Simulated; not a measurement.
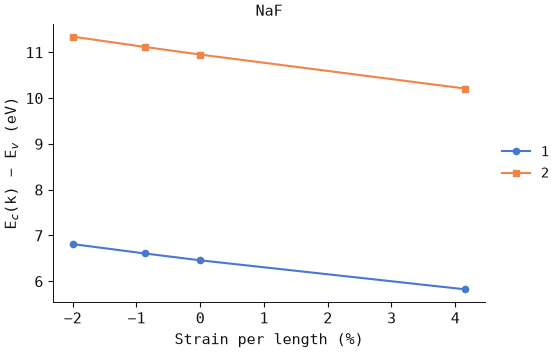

Lowest conduction level at each named k point, counted from the valence-band top at Γ. The names follow the standardised cell of this lattice; in reduced coordinates of the cell that was run, L is (0.5, 0.5, 0.5). The curves are numbered.

System: rocksalt NaF, space group Fm-3m, 2 atoms in the primitive cell, relaxed with r2SCAN; unstrained, cubic a = 4.594 Å. All lengths are scaled by the strain listed; symmetry fixes the atoms. Points keep the names and reduced coordinates of the unstrained primitive cell. Computed with an electronic-structure code: PBE, built-in PAW set, no spin polarisation, no spin-orbit coupling, 10×10×10 k mesh, 420 eV cutoff, Fermi-Dirac smearing of 0.02 eV.

Which curve belongs to which k point: L and Γ?

1 is Γ; 2 is L. Γ falls by 0.99 eV and L falls by 1.13 eV.

Which of these conduction levels is lowest, and does that change?

The lowest is the one at Γ, over the whole range, so among these points the gap stays direct.

LDA, GGA and most meta-GGA functionals understate gaps.

Timing: 4 timed runs behind this (PBE single point; inputs of 2 atoms) took 0.39 to 1.3 s of wall time each, on 2 to 4 threads of Arm Neoverse N1 or Arm Neoverse V1 (where recorded). Some hosts were shared, and the program was a development build.
